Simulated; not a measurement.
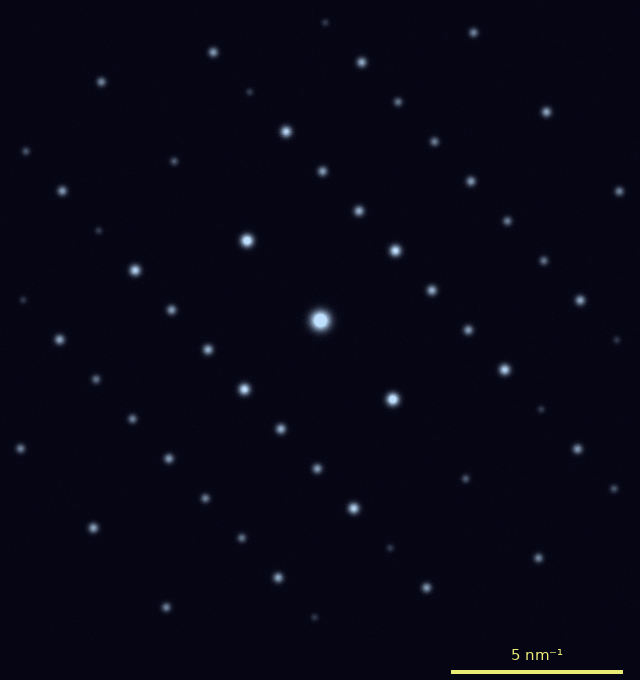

Simulated selected-area electron diffraction pattern (80 kV, kinematic approximation, thin crystal, B = 0.8 Å² for all atoms).

It belongs to GaP, space group P6_3mc (No. 186), a = 3.833 Å, c = 6.317 Å (hexagonal axes). Structure: the geometry relaxed with DFT PBEsol, scalar-relativistic, plane waves, PAW; the starting structure was generated, so it need not be a known form of this composition.

```
Ga P
1.0
     3.83312    0.00000    0.00000
    -1.91656    3.31958    0.00000
     0.00000    0.00000    6.31732
Ga P
2 2
Direct
  0.33333 0.66667 0.00056
  0.66667 0.33333 0.50056
  0.33333 0.66667 0.37444
  0.66667 0.33333 0.87444
```

### Which low-index zone axis gives this pattern?

The spots form a rectangular net whose two shortest vectors correspond to d = 6.32 Å and 3.32 Å, 90.0° apart. They index as 0 0 1 (itself extinct) and 0 1 0, so the zone axis is ±[100] (or an equivalent direction of <100>).

A run of the PBEsol cell relaxation behind this (4 atoms in its input) needed 21 s of wall time on one thread of Intel Xeon Platinum 8488C (Sapphire Rapids), with a peak memory of 0.4 GiB. The host was shared, so the time is rough. The program was a development build.
